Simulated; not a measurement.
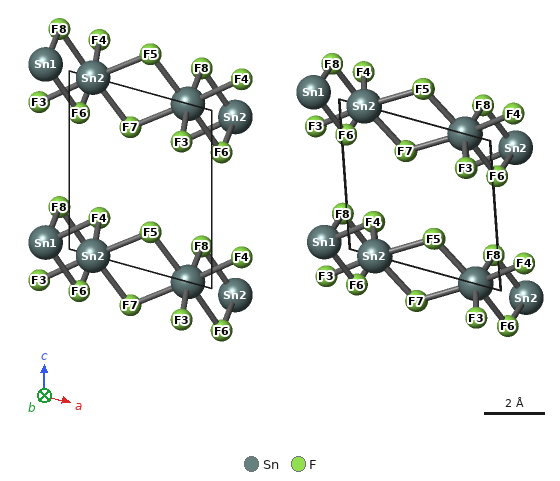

Two geometries of solid SnF₃ (built on the AlCl3-12 type type), drawn at one scale. One is the start of a relaxation, the other its converged end. The picture is a ball-and-stick view of the cell of the calculation, seen along the b axis.

Method: DFT, PBEsol, plane waves, PAW. (plane-wave cutoff 420 eV; k-point mesh 4 × 4 × 4; occupations fermi dirac; smearing width 0.03 eV; no spin polarisation; cell and atoms relaxed; force threshold 0.01 eV/Å; at most 120 steps)

**Which geometry has the lower energy?**

The right one is the relaxed one. After 22 accepted moves (32 points after the start) the energy has fallen by 0.991 eV per cell of the calculation. Largest force component: 1.2 eV/Å at the start, 0.0017 eV/Å at the end. The pressure goes from −5.64 to 0.01 GPa. The line search rejected the trial steps at points 18, 19 of the run, counted from 0. At 8 points the geometry stayed and the basis and grid were re-selected for the new cell (energy shift of 53.8 meV per cell of the calculation at most each time). The largest moves relative to the cell, 0.25 Å, are those of F3 and F4. F4 goes along [−3 −3 1]. Largest moves by element: F 0.25 Å, Sn 0.01 Å. The drawn cell changes as follows: a = b 5.735 → 6.059 Å (+5.6 %), c 6.061 → 5.148 Å (−15.1 %), α 98.8° → 101.0°, β 98.8° → 101.0°, γ 120.0° → 119.3°; the volume changes by −7.2 %. Near-neighbour distances that change, for instance: Sn1–F3 2.240 → 2.154 Å, Sn1–F5 2.240 → 2.160 Å. Among the angles between lasting bonds that change: Sn1–F7–Sn2 95.4° → 108.9°, F3–Sn1–F4 84.8° → 71.3°, F3–Sn1–F8 173.3° → 161.6°. The space group stays C2/m (No. 12). The run took 63 s on 4 threads of Arm Neoverse V2 (shared host), peak memory 0.57 GiB.
